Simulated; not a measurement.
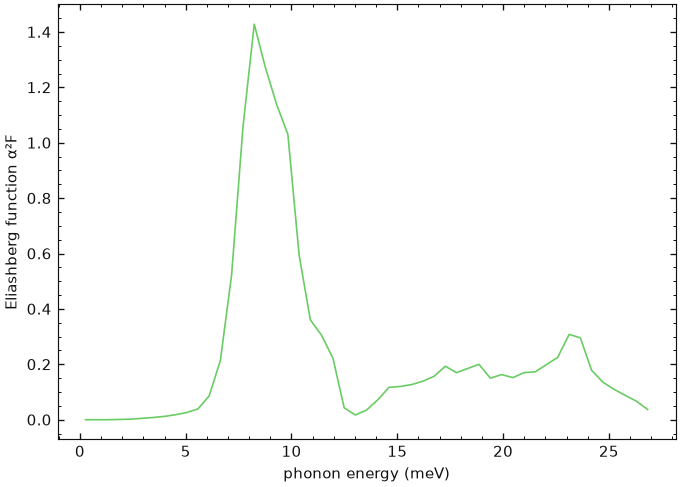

The picture above shows the Eliashberg function α²F against phonon energy for ZrRh, space group Pm-3m (No. 221) (cell built by us, not taken from a database).

Structure:
```
CELL_PARAMETERS angstrom
3.29285 0.00000 0.00000
0.00000 3.29285 0.00000
0.00000 0.00000 3.29285
ATOMIC_POSITIONS crystal
Zr 0.00000 0.00000 0.00000
Rh 0.50000 0.50000 0.50000
```

Computed with an electronic-structure code: plane-wave density functional theory, PAW datasets, Methfessel-Paxton smearing 0.2 eV: Eliashberg function alpha2F from a displaced supercell, averaged over each step of the axis. Level: PBE, no spin polarisation.

| setting | value |
| --- | --- |
| PAW set | soft_2 |
| wave cutoff | 420 eV |
| k mesh | 10×10×10 |
| supercell | (2, 2, 2) |
| fine mesh | 20×20×20 |

**Where are the peaks of the Eliashberg function, and where does it end?**

The strongest peak lies near 8.2 meV, with others near 23.1 meV; the spectrum ends near 27.1 meV.

Caveats: not converged in the fine mesh; small supercell, couplings not converged in it.

Time and hardware: the PBE phonon run behind this needed 1.8 min (wall time) on 8 threads of Intel Xeon at 2.5 GHz (Skylake/Cascade Lake), with a peak memory of 2.4 GiB. The host was shared with other jobs. The program was a development build.
